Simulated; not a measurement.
Geometry relaxation of Al

Al (P6₃/mmc, 2 atoms in the cell), computed with DFT, PBE, PAW with the program's default frozen-core files, scalar-relativistic, no spin polarisation.

The structure was built on a prototype by a generator; it need not be a known phase. Its volume is 0.97 times that of the source entry. It belongs to a series of runs on one base structure; here: hcp relaxed under pressure, PAW files.

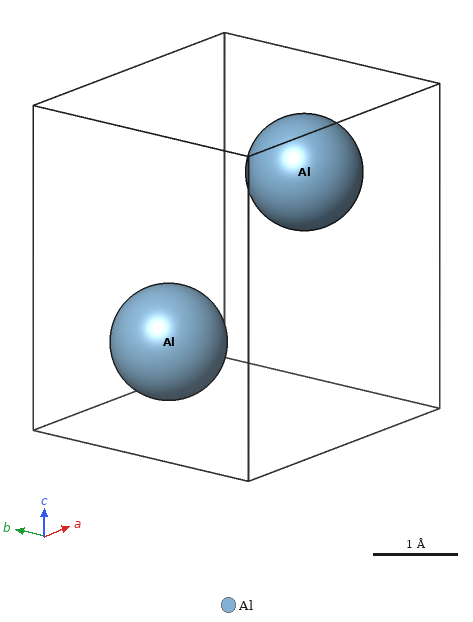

Fig. 1: The starting structure (spheres-only view of the cell of the calculation, seen at an oblique angle).

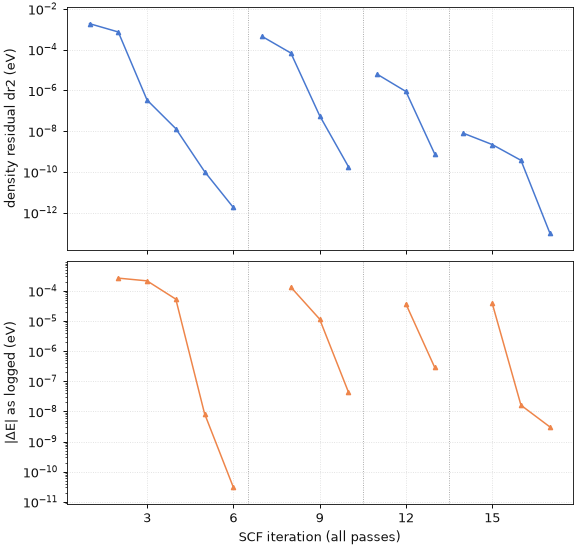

Fig. 2: Convergence of the self-consistent field: density residual dr2 and size of the energy change against the SCF iteration. The dotted lines part the SCF passes of the relaxation: geometry steps, rejected trials and re-solves on a re-selected basis. The passes take 6, 4, 3 and 4 iterations.

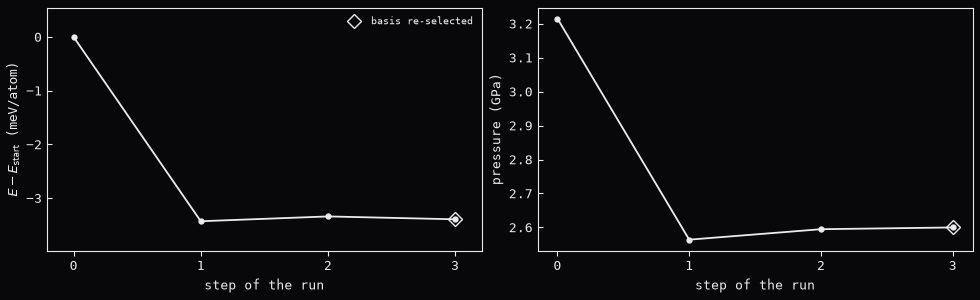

Fig. 3: Progress of the relaxation, step by step (the first geometry is step 0 here and step 1 in the log).

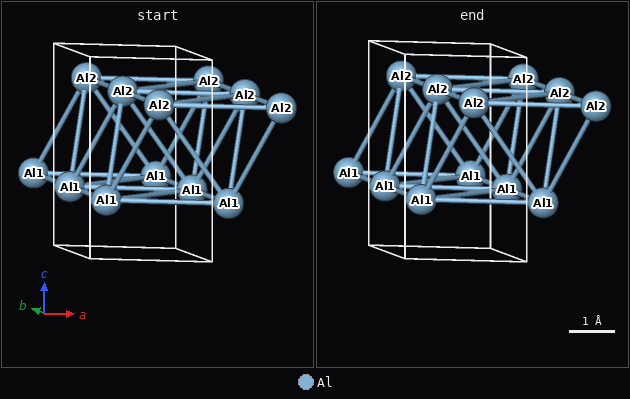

Fig. 4: Before (left) and after (right) the relaxation, at one scale (ball-and-stick view of the cell of the calculation, repeated 2 × 3 × 1, seen slightly off an axis). The atoms keep their places relative to the cell (all moves are under 0.005 Å). Cell: a = b 2.835 → 2.828 Å (−0.3 %), c 4.593 → 4.651 Å (+1.3 %). Volume +0.7 %. Among the contacts that change: Al1–Al2 2.820 → 2.841 Å, Al1–Al1 2.835 → 2.828 Å. The space group stays P6_3/mmc (No. 194). After 2 geometry steps the energy has fallen by 3.3 meV per atom. All forces vanish by symmetry, so only the cell relaxes. The pressure goes from 3.22 to 2.60 GPa. A last SCF at the same geometry on a re-selected plane-wave basis shifts the energy by −0.1 meV per atom. (Atoms are counted from 1 in the order of the input.)

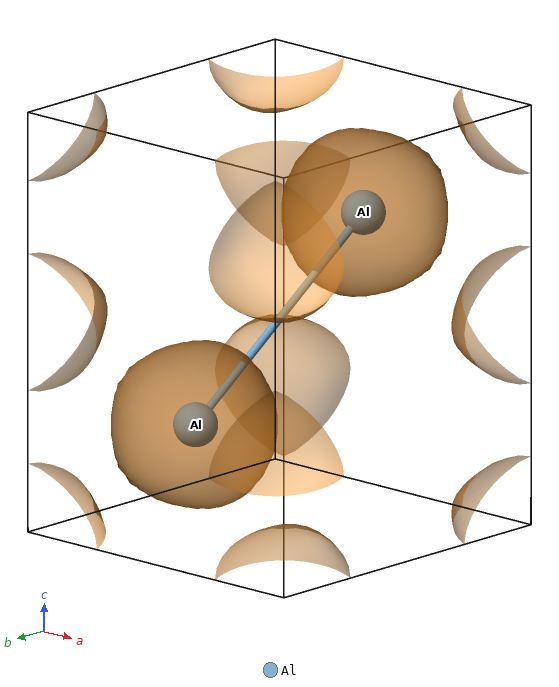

Fig. 5: Isosurface of the ELF at 0.45 (orange), seen at an oblique angle. Only the valence region is drawn (cores and ρ < 0.01 e/Å³ removed). Sticks mark near contacts. The outline is the cell set on symmetry axes. The ELF exceeds this value in one network that runs through the whole crystal, counted in one cell of 2 atoms. Profiles from the grid: Al–Al (2.83 Å): the ELF peaks at about 0.65 between the atoms. The fields are those of the smooth PAW valence density.

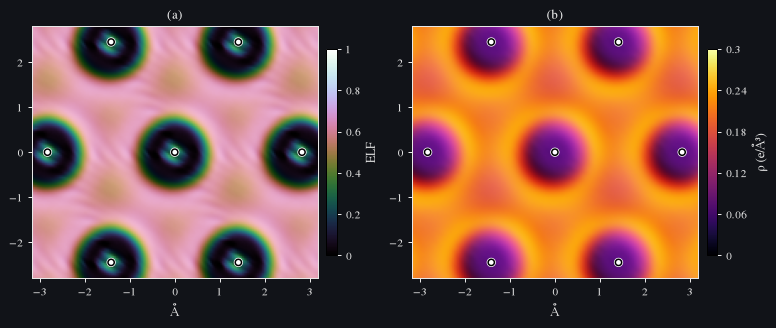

Fig. 6: (a) electron localisation function; (b) valence pseudo-density on the (001) plane of the conventional cell. Circles mark the nuclei in the plane (Al). Al–Al (2.83 Å): the density is about 0.21 e/Å³ at the midpoint; the ELF is about 0.60 at the midpoint (nearly free electrons, as in a simple metal). Away from the nuclei the density in this plane falls to 0.18 e/Å³ at its lowest.

The input and output of the run follow.

The input:
```yaml
crystal:
  lattice:
    - [2.8353470838, 0.0, 0.0]
    - [-1.4176735419, 2.4554826032, 0.0]
    - [0.0, 0.0, 4.5932622758]
  atoms:
    - { symbol: Al, position: [0.3333333333, 0.6666666667, 0.25] }
    - { symbol: Al, position: [0.6666666667, 0.3333333333, 0.75] }
kpoints:
  mp_grid: { grid: [16, 16, 9] }
scf:
  occupations: { method: fermi_dirac, width: 0.05 }
hamiltonian:
  xc: pbe
  pseudopotentials: { kind: paw }
output:
  forces: true
  stress: true
  eigenvalues: true
  write_density: true
  write_potential: true
  elf: true
  volumetric_format: npy
relax:
  f_tol: 0.005
  max_steps: 40
  cell: { p_target: 2.6, stress_tol: 0.03 }
```

Command:
```bash
dft run input.yaml --threads 1 --pin off --max-ram 3584MiB --backend cpu --events-out ev --progress --plain --runs-dir out
```

The program's output:
```
Engine: dft, aarch64-unknown-linux-gnu
Pseudopotentials: kind: paw
Pseudopotential: Al, paw, valence charge 3, recommended cutoff 420 eV (normal), Al.paw
Functional definition: PBE
  parameter kappa = 0.804
  parameter beta = 0.06672455060314922
  exchange = pbe_x(kappa = kappa, mu = beta*pi^2/3)
  correlation = pbe_c(beta = beta)
Crystal: 2 atoms, lattice volume = 31.979 Å³
Basis set: ecut = 420 eV, 615 PW (Γ), exchange–correlation on 40×40×64 points (8 copies of the dense FFT grid, shifted against one another)
Bands: 7, of which v1, the nominal top of the filled ones, is band 3 counted from 1 (2 counted from 0)
Symmetry: 24 space group operations
Space group: P63/mmc (ITA 194), of the structure as read, at distance tolerance 3.2e-5 Å
k-points: 150 of 2304
Non-local potential: Al, projectors of the file, l = 0: 2, l = 1: 2, l = 2: 1
PAW form: soft (Blöchl's): semilocal exchange-correlation on the pseudo side does not see the compensation charge
PAW one-centre angular grid: Al, 110 points (default); XC on 64 Gauss nodes
Initial density: superposition of atomic densities (neutral atoms: chi_scale 0, normalization atom), corrected by the library's trained network
Initial wavefunctions: pseudopotential atomic-orbital guess
Functional: x = pbe(κ = 0.804, μ = 0.2195149727645171), c = pbe(β = 0.06672455060314922)
SCF iter   1: F=—  HF=-1074.932854 eV  |F-HF|=—  |Δ(HF+E_count)|=         —  Δρ=2.19e-3  dr2=1.88e-3  ethr=1.77e-3  ⟨swp⟩=5.5  Hψ=8840  notcnv=0
preconditioner: auto → none  [metal: Δε(μ)=0.052 eV  Ē_g=9.136 eV  σ=0.050 eV  W_gap=0.25  n_scr=2 (ndim 8)  ℏωp=16.1 eV  f_vac=0.000  D(μ)=0.65/eV (n_scr^D=2)  sad-step TF]
SCF iter   2: F=—  HF=-1074.932589 eV  |F-HF|=—  |Δ(HF+E_count)|=   2.65e-4  Δρ=1.35e-3  dr2=7.33e-4  ethr=3.14e-5  ⟨swp⟩=1.1  Hψ=2262  notcnv=0
SCF iter   3: F=—  HF=-1074.932374 eV  |F-HF|=—  |Δ(HF+E_count)|=   2.15e-4  Δρ=4.18e-5  dr2=3.35e-7  ethr=1.22e-5  ⟨swp⟩=1.6  Hψ=1255  notcnv=0
SCF iter   4: F=—  HF=-1074.932427 eV  |F-HF|=—  |Δ(HF+E_count)|=   5.32e-5  Δρ=8.62e-6  dr2=1.32e-8  ethr=5.59e-9  ⟨swp⟩=2.0  Hψ=1502  notcnv=0
iter 5 did not close the SCF: its close was put off for the readings that it lacked (scf_convergence_deferred on its scf_iter line)
SCF iter   5: F=-1074.932427 eV  HF=-1074.932427 eV  |F-HF|=3.55e-11  |Δ(HF+E_count)|=   8.43e-9  Δρ=5.78e-7  dr2=1.03e-10  ethr=2.19e-10  ⟨swp⟩=2.0  Hψ=1479  notcnv=0
SCF iter   6: F=-1074.932427 eV  HF=-1074.932427 eV  |F-HF|=9.09e-13  |Δ(HF+E_count)|=  3.05e-11  Δρ=1.05e-7  dr2=1.78e-12  ethr=1.72e-12  ⟨swp⟩=3.7  Hψ=4322  notcnv=0
SCF 1 converged in 6 iterations: F = -1074.932427 eV  dr2 = 1.78e-12
  greatest PAW one-centre occupation: 0.454 electrons in one spin orbital (limit 2), on the Al atom at site 1 (counted from 0), in its partial waves of l = 0
relax step   1: F+E_penalty+E_count = -1074.93242729 eV  Δ(F+E_penalty+E_count) = +0.000e0 eV  max|allowed force component| = 1.850e-17 eV/Å  Δτ_max = 0.0000 Å  P = +3.215 GPa  Ω = 31.979 Å³  (6 SCF iters, accepted)
Crystal: 2 atoms, lattice volume = 32.226 Å³
Basis set: ecut = 420 eV, 627 PW (Γ), exchange–correlation on 40×40×64 points (8 copies of the dense FFT grid, shifted against one another)
Initial density: handed on by an earlier stage of this run
Initial wavefunctions: those handed on with the density
iter 1 solved again at ethr=7.49e-6 eV; its pass at ethr=3.10e-3 eV (dr2=4.50e-4 eV) is discarded
SCF iter   1: F=—  HF=-1074.939406 eV  |F-HF|=—  |Δ(HF+E_count)|=         —  Δρ=1.05e-3  dr2=4.43e-4  ethr=7.49e-6  ⟨swp⟩=1.5  Hψ=9896  notcnv=0
preconditioner: auto → none  [metal: Δε(μ)=0.053 eV  Ē_g=9.105 eV  σ=0.050 eV  W_gap=0.26  n_scr=2 (ndim 8)  ℏωp=16.0 eV  f_vac=0.000  D(μ)=0.60/eV (n_scr^D=2)]
SCF iter   2: F=—  HF=-1074.939274 eV  |F-HF|=—  |Δ(HF+E_count)|=   1.33e-4  Δρ=4.12e-4  dr2=6.79e-5  ethr=7.38e-6  ⟨swp⟩=1.0  Hψ=1050  notcnv=0
SCF iter   3: F=—  HF=-1074.939285 eV  |F-HF|=—  |Δ(HF+E_count)|=   1.16e-5  Δρ=1.47e-5  dr2=5.73e-8  ethr=3.33e-9  ⟨swp⟩=7.2  Hψ=6904  notcnv=0
SCF iter   4: F=-1074.939285 eV  HF=-1074.939285 eV  |F-HF|=5.00e-11  |Δ(HF+E_count)|=   4.42e-8  Δρ=9.23e-7  dr2=1.81e-10  ethr=9.55e-10  ⟨swp⟩=5.0  Hψ=4420  notcnv=0
SCF 2 converged in 4 iterations: F = -1074.939285 eV  dr2 = 1.81e-10
relax step   2: F+E_penalty+E_count = -1074.93928513 eV  Δ(F+E_penalty+E_count) = -6.858e-3 eV  max|allowed force component| = 1.735e-18 eV/Å  Δτ_max = 0.0000 Å  P = +2.564 GPa  Ω = 32.226 Å³  energy of the carried Pulay correction = -1.057e-4 eV  (4 SCF iters, dr2 threshold 2.00e-7 eV, accepted)
Crystal: 2 atoms, lattice volume = 32.212 Å³
iter 1 solved again at ethr=1.05e-7 eV; its pass at ethr=3.10e-3 eV (dr2=6.28e-6 eV) is discarded
SCF iter   1: F=—  HF=-1074.939069 eV  |F-HF|=—  |Δ(HF+E_count)|=         —  Δρ=1.24e-4  dr2=6.19e-6  ethr=1.05e-7  ⟨swp⟩=2.0  Hψ=9422  notcnv=0
preconditioner: auto → none  [metal: Δε(μ)=0.034 eV  Ē_g=9.105 eV  σ=0.050 eV  W_gap=0.16  n_scr=2 (ndim 8)  ℏωp=16.0 eV  f_vac=0.000  D(μ)=0.60/eV (n_scr^D=2)]
SCF iter   2: F=—  HF=-1074.939106 eV  |F-HF|=—  |Δ(HF+E_count)|=   3.69e-5  Δρ=4.69e-5  dr2=8.79e-7  ethr=1.03e-7  ⟨swp⟩=1.0  Hψ=1050  notcnv=0
SCF iter   3: F=-1074.939106 eV  HF=-1074.939106 eV  |F-HF|=2.50e-10  |Δ(HF+E_count)|=   2.90e-7  Δρ=1.75e-6  dr2=7.59e-10  ethr=2.83e-9  ⟨swp⟩=7.1  Hψ=4627  notcnv=0
SCF 3 converged in 3 iterations: F = -1074.939106 eV  dr2 = 7.59e-10
relax step   3: F+E_penalty+E_count = -1074.93910553 eV  Δ(F+E_penalty+E_count) = +1.796e-4 eV  max|allowed force component| = 2.891e-18 eV/Å  Δτ_max = 0.0000 Å  P = +2.595 GPa  Ω = 32.212 Å³  energy of the carried Pulay correction = -1.001e-4 eV  (3 SCF iters, dr2 threshold 1.70e-7 eV, accepted)
Initial wavefunctions: pseudopotential atomic-orbital guess (no wavefunctions were taken with the density)
iter 1 solved again at ethr=2.65e-9 eV; its pass at ethr=3.10e-3 eV (dr2=1.59e-7 eV) is discarded
SCF iter   1: F=—  HF=-1074.939174 eV  |F-HF|=—  |Δ(HF+E_count)|=         —  Δρ=1.45e-5  dr2=7.81e-9  ethr=2.65e-9  ⟨swp⟩=3.2  Hψ=12110  notcnv=0
preconditioner: auto → none  [metal: Δε(μ)=0.034 eV  Ē_g=9.105 eV  σ=0.050 eV  W_gap=0.17  n_scr=2 (ndim 8)  ℏωp=16.0 eV  f_vac=0.000  D(μ)=0.60/eV (n_scr^D=2)]
SCF iter   2: F=—  HF=-1074.939213 eV  |F-HF|=—  |Δ(HF+E_count)|=   3.88e-5  Δρ=7.79e-6  dr2=2.19e-9  ethr=1.30e-10  ⟨swp⟩=2.0  Hψ=1540  notcnv=0
SCF iter   3: F=—  HF=-1074.939213 eV  |F-HF|=—  |Δ(HF+E_count)|=   1.61e-8  Δρ=3.14e-6  dr2=3.67e-10  ethr=3.65e-11  ⟨swp⟩=2.0  Hψ=1478  notcnv=0
SCF iter   4: F=-1074.939213 eV  HF=-1074.939213 eV  |F-HF|=0.00e0  |Δ(HF+E_count)|=   3.09e-9  Δρ=2.95e-8  dr2=1.02e-13  ethr=1.00e-12  ⟨swp⟩=3.4  Hψ=4250  notcnv=0
SCF 4 converged in 4 iterations: F = -1074.939213 eV  dr2 = 1.02e-13
relax step   4: F+E_penalty+E_count = -1074.93921316 eV  Δ(F+E_penalty+E_count) = -1.076e-4 eV  max|allowed force component| = 5.204e-18 eV/Å  Δτ_max = 0.0000 Å  P = +2.600 GPa  Ω = 32.212 Å³  stress off target by 2.15e-2 GPa  SCF on the basis re-selected at this cell (its energy is not comparable with the rows above)  (4 SCF iters)
basis re-selected at this cell: Δ(F+E_penalty+E_count) = -1.076e-4 eV, ΔP = +0.005 GPa vs the last step (what re-selecting the basis moved, of the pressure what is left beyond the Pulay correction that the steps carried, after the strain that the cell walked since its last selection, with what the two solves' SCF thresholds leave and, on support functions, any second-order correction that the steps lacked; it is no measure of the basis error at this ecutwfc). This SCF's stress stands 2.15e-2 GPa from its target on what of the cell is left free (relax.cell.stress_tol is 3.00e-2 GPa) and its largest allowed force component is 5.20e-18 eV/Å (relax.f_tol is 5.00e-3 eV/Å): within both
SCF converged after 4 iterations
Free energy (F): -1074.939213 eV
Harris-Foulkes:  -1074.939213 eV  (|F-HF|=0.00e0)
Internal energy: -1074.933991 eV  (E = F + TS)
E sigma→0 (E₀):  -1074.936602 eV
Entropy (-TS):   -0.005222 eV (-2.611 meV/atom)
Fermi energy:    8.210536 eV
--- Per-component energies (eV) ---
  E_band       = 22.304728
  E_kinetic    = 46.210230
  E_local      = 20.536919  (includes V_loc(G=0)·N_el)
  E_nonlocal   = 20.863184
  E_hartree    = 0.202521
  E_xc         = -79.787378
  E_vxc        = -58.323248  (∫ρ·V_xc dr)
  E_paw        = -934.746770  (= ΣΔE_a)
  E_vpaw       = -7.387394  (= ΣTr[D̂ρ^β])
  E_aug_tail   = -0.000004  (compensation charges beyond the density's cutoff)
  E_ewald      = -148.212693
  E_smearing   = -0.005222  (= −TS)
  E_closure    = -0.000000  (closes the sum)
  Σ components = -1074.939213   (vs F -1074.939213, Δ=0.00e0)
--- Forces (eV/Å), atoms counted from 1 ---
  atom   1  Al     0.00000000     0.00000000     0.00000000
  atom   2  Al     0.00000000    -0.00000000    -0.00000000
  max |Σ_I F_I| component: 1.16e-18 eV/Å
--- Stress (GPa, compression-positive) ---
        2.589144      -0.000000       0.000000
       -0.000000       2.589144      -0.000000
        0.000000      -0.000000       2.621539
  P = ⅓ Tr σ = 2.5999 GPa (25.999 kbar)
--- Band table (eV; the first three rows and the last of 150) ---
  k-point 0: bands = ["-3.1002", "3.4787", "3.6931", "19.0677", "19.0677", "19.3474", "19.3474"]
  k-point 1: bands = ["-3.0158", "2.2032", "5.1167", "19.0602", "19.1311", "19.1311", "19.4176"]
  k-point 2: bands = ["-2.7628", "0.9783", "6.7852", "16.9616", "19.3202", "19.3202", "19.6242"]
  k-point 149: bands = ["5.1215", "5.6470", "6.6018", "6.8498", "7.6830", "7.7502", "17.3201"]
--- Relaxed structure (3 steps of the walk, 3 accepted, 1 SCFs on fresh bases) ---
  F+E_penalty+E_count = -1074.93921316 eV   max|allowed force component| = 5.204e-18 eV/Å   (the final SCF, on the basis selected at the relaxed cell)
  cell:  # Å, volume = 32.2121 Å³
    - [2.8280319682878665, 0.0, -1.0322301037759423e-33]
    - [-1.4140159841439333, 2.4491475272518004, 4.167886638411919e-34]
    - [-1.5793120587656047e-33, -9.290070933915322e-35, 4.650715337599208]
  atoms:
    - { symbol: Al, position: [0.3333333333333333, 0.6666666666666666, 0.24999999999999997] }
    - { symbol: Al, position: [0.6666666666666666, 0.3333333333333333, 0.7499999999999999] }
```

File rho_z.tsv:
```
# z_ang	rho[e/angstrom^3]
# format = dft-planar-average/11
# lattice	2.828031968	0.000000000	-0.000000000
# lattice	-1.414015984	2.449147527	0.000000000
# lattice	-0.000000000	-0.000000000	4.650715338
# sites	2
# site	13	-0.000000000	1.632765018	1.162678834
# site	13	1.414015984	0.816382509	3.488036503
0.000000	1.829417e-1
0.145335	1.842768e-1
0.290670	1.871348e-1
0.436005	1.891726e-1
0.581339	1.889554e-1
0.726674	1.871332e-1
0.872009	1.853929e-1
1.017344	1.844791e-1
1.162679	1.842153e-1
1.308014	1.844791e-1
1.453349	1.853929e-1
1.598683	1.871332e-1
1.744018	1.889554e-1
1.889353	1.891726e-1
2.034688	1.871348e-1
2.180023	1.842768e-1
2.325358	1.829417e-1
2.470693	1.842768e-1
2.616027	1.871348e-1
2.761362	1.891726e-1
2.906697	1.889554e-1
3.052032	1.871332e-1
3.197367	1.853929e-1
3.342702	1.844791e-1
3.488037	1.842153e-1
3.633371	1.844791e-1
3.778706	1.853929e-1
3.924041	1.871332e-1
4.069376	1.889554e-1
4.214711	1.891726e-1
4.360046	1.871348e-1
4.505380	1.842768e-1
```

File v_z.tsv:
```
# z_ang	v_es[eV]	v_tot[eV]
# format = dft-planar-average/11
# xc	pbe
# density_cutoff_ev	1680
# datasets	Al=:simpson_from_first_knot:soft
# lattice	2.828031968	0.000000000	-0.000000000
# lattice	-1.414015984	2.449147527	0.000000000
# lattice	-0.000000000	-0.000000000	4.650715338
# sites	2
# site	13	-0.000000000	1.632765018	1.162678834
# site	13	1.414015984	0.816382509	3.488036503
0.000000	7.583125e0	-1.825544e0
0.145335	7.204947e0	-2.226079e0
0.290670	6.023684e0	-3.470055e0
0.436005	4.263611e0	-5.263677e0
0.581339	2.561171e0	-7.200743e0
0.726674	1.421311e0	-8.886459e0
0.872009	8.594814e-1	-9.981384e0
1.017344	6.301393e-1	-1.054941e1
1.162679	5.665043e-1	-1.072305e1
1.308014	6.301393e-1	-1.054941e1
1.453349	8.594814e-1	-9.981384e0
1.598683	1.421311e0	-8.886459e0
1.744018	2.561171e0	-7.200743e0
1.889353	4.263611e0	-5.263677e0
2.034688	6.023684e0	-3.470055e0
2.180023	7.204947e0	-2.226079e0
2.325358	7.583125e0	-1.825544e0
2.470693	7.204947e0	-2.226079e0
2.616027	6.023684e0	-3.470055e0
2.761362	4.263611e0	-5.263677e0
2.906697	2.561171e0	-7.200743e0
3.052032	1.421311e0	-8.886459e0
3.197367	8.594814e-1	-9.981384e0
3.342702	6.301393e-1	-1.054941e1
3.488037	5.665043e-1	-1.072305e1
3.633371	6.301393e-1	-1.054941e1
3.778706	8.594814e-1	-9.981384e0
3.924041	1.421311e0	-8.886459e0
4.069376	2.561171e0	-7.200743e0
4.214711	4.263611e0	-5.263677e0
4.360046	6.023684e0	-3.470055e0
4.505380	7.204947e0	-2.226079e0
```

Trajectory as extended XYZ (Å, eV, eV/Å), 4 frames, from step=1 to step=4:
```
2
Lattice="2.8353 0.0000 0.0000 -1.4177 2.4555 0.0000 0.0000 0.0000 4.5933" Properties=species:S:1:pos:R:3:forces:R:3 step=1 energy=-1074.93243 pressure_GPa=3.22
Al    0.0000    1.6370    1.1483    0.0000   0.0000   0.0000
Al    1.4177    0.8185    3.4449    0.0000   0.0000   0.0000
2
Lattice="2.8266 0.0000 0.0000 -1.4133 2.4479 0.0000 0.0000 0.0000 4.6576" Properties=species:S:1:pos:R:3:forces:R:3 step=2 energy=-1074.93928 pressure_GPa=2.56
Al    0.0000    1.6319    1.1644    0.0000   0.0000   0.0000
Al    1.4133    0.8160    3.4932    0.0000   0.0000   0.0000
2
Lattice="2.8280 0.0000 0.0000 -1.4140 2.4491 0.0000 0.0000 0.0000 4.6507" Properties=species:S:1:pos:R:3:forces:R:3 step=3 energy=-1074.93911 pressure_GPa=2.59
Al    0.0000    1.6328    1.1627    0.0000   0.0000   0.0000
Al    1.4140    0.8164    3.4880    0.0000   0.0000   0.0000
2
Lattice="2.8280 0.0000 0.0000 -1.4140 2.4491 0.0000 0.0000 0.0000 4.6507" Properties=species:S:1:pos:R:3:forces:R:3 step=4 energy=-1074.93921 pressure_GPa=2.60
Al    0.0000    1.6328    1.1627    0.0000   0.0000   0.0000
Al    1.4140    0.8164    3.4880    0.0000   0.0000   0.0000
```

Key numbers:

| quantity | value |
| --- | --- |
| outcome | converged |
| space group (tolerance 0.01 Å) | P6₃/mmc (194) |
| electrons treated | 6 |
| free energy | −1074.9392 eV |
| Fermi energy | 8.211 eV |
| pressure | 2.60 GPa |
| final volume | 32.21 Å³ |
| largest force (length of the vector) at the end | under 0.001 eV/Å |
| final cell | a = 2.828 Å, b = 2.828 Å, c = 4.651 Å, α = 90.00°, β = 90.00°, γ = 120.00° |
| hardware | 1 thread of Arm Neoverse V1, 24 GiB of memory available, shared host |
| wall time | 10 s |
| peak memory | 0.32 GiB |
